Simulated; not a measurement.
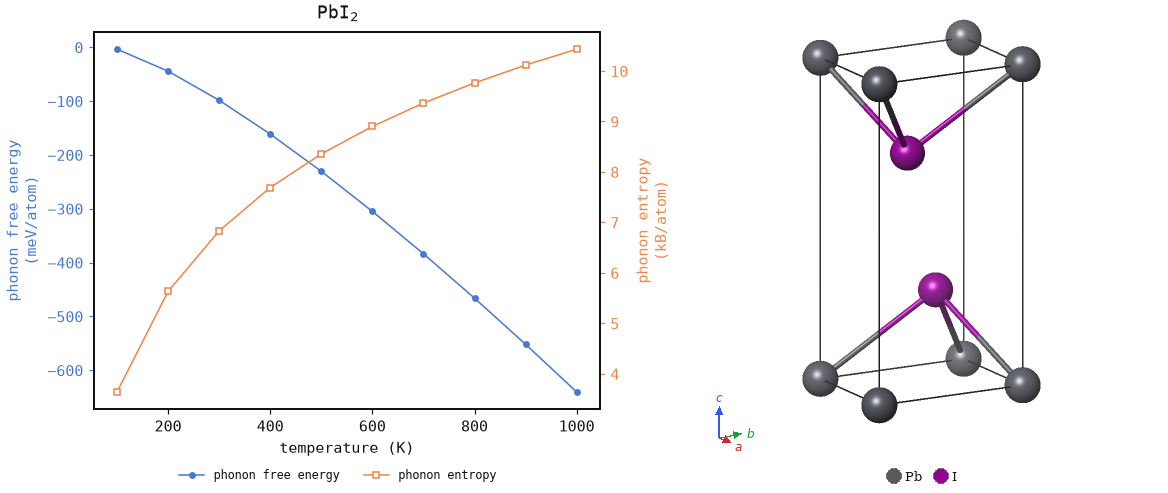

Computed with an electronic-structure code: plane-wave density functional theory, PAW datasets, Gaussian smearing 0.05 eV: harmonic lattice thermodynamics at fixed volume from displacements in the supercell given; kB is Boltzmann's constant. Level: PBEsol, no spin polarisation.

PAW set soft_2; wave cutoff 420 eV; symmetry use detected; k mesh of unit cell 6×6×4; supercell (2, 2, 1).

Cell as given: a = 4.543 Å, b = 4.543 Å, c = 7.074 Å, α = 90.00°, β = 90.00°, γ = 120.00°; 3 atoms.

Phonon free energy and phonon entropy against temperature for PbI₂, space group P-3m1 (No. 164) (cell built by us, not taken from a database). The conventional cell is drawn beside the plot.

The phonon free energy falls from −4 meV/atom at temperature 100 K to −640 meV/atom at 1000 K. The phonon entropy rises from 3.640 kB/atom at temperature 100 K to 10.433 kB/atom at 1000 K. The zero point phonon energy is 11.8 meV/atom.

Caveats: no dispersion term, layers or molecules are underbound.

Run time: the PBEsol phonon run behind this took 46 s (wall time) on 4 threads of Intel Xeon Platinum 8259CL (Skylake/Cascade Lake), with a peak memory of 1.8 GiB. The host was shared with other jobs. The program was a development build.
